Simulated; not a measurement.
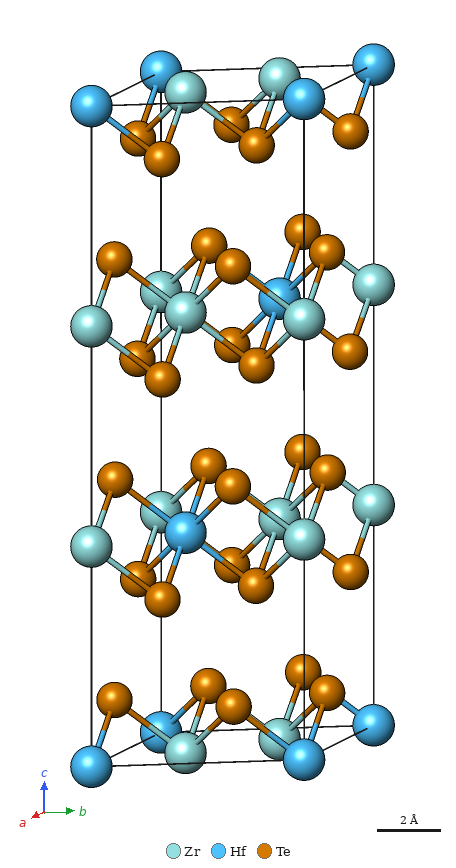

Crystal structure, ball-and-stick style, seen slightly off an axis. One conventional unit cell is outlined, and atoms on its boundary appear in each equivalent place. Cell: a = 6.89 Å, b = 6.89 Å, c = 21.31 Å, α = 90.00°, β = 90.00°, γ = 120.00°.

The initial geometry was a structure type filled with these elements by a generator (whether the compound takes this form wasn't checked). Earlier steps of the study may have refined or changed the cell and positions. It was run through an electronic-structure code as a DFT input.

> Notes on the structure:

It has the composition HfZr$_{2}$Te$_{6}$. Space group R-3 (No. 148), lattice rhombohedral (trigonal R). Atoms per cell: 27 (3 Hf, 6 Zr, 18 Te). The coordination shell of Zr holds six Te in an octahedral arrangement at about 2.9 Å. Hf is linked to six Te in an octahedral arrangement at about 2.9 Å. Around each Te lie two Zr and one Hf in a trigonal pyramidal arrangement (about 2.9 Å to Zr, 2.9 Å to Hf). The contacts within bonding distance build HfZr2Te6 layers parallel to (001).

The calculation used DFT PBE, scalar-relativistic, plane waves, PAW, with 420 eV cutoff, k-points about 0.18 Å⁻¹ apart, Gaussian smearing of 0.1 eV, no spin polarisation.

> What does the calculation say: metal or gapped?

No gap: in this calculation bands cross the Fermi level.

> How charged are the atoms, by the Bader scheme?

Hf +1.68 e; Zr +1.63 e; Te -0.82 e.

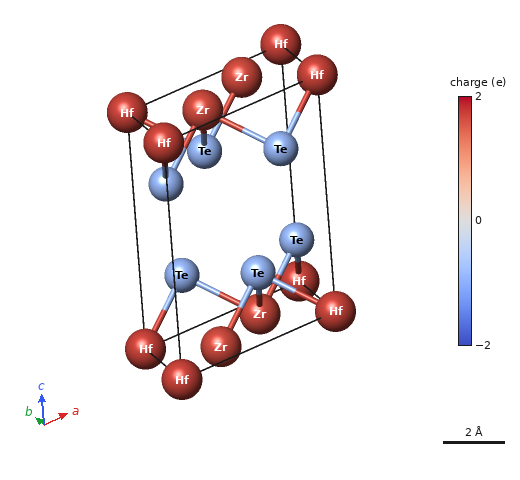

The atoms coloured by those charges. The run's cell of 9 atoms is drawn in a reduced setting, so axes and origin can differ from the first picture.

> Has the structure come to rest?

Yes. All forces vanish to within 0.01 eV/Å. The pressure is 0.0 GPa, close to zero.

Cost: the PBE single point behind this (9 atoms in its input) took 6.4 min of wall time on one thread of Intel Xeon Platinum 8259CL (Skylake/Cascade Lake), with a peak memory of 1.9 GiB. Command: `dft run input.yaml --threads 1 --pin off --max-ram 2560MiB --backend cpu --events-out ev --progress --plain --runs-dir out`. The host was shared with other jobs. The program was a development build.
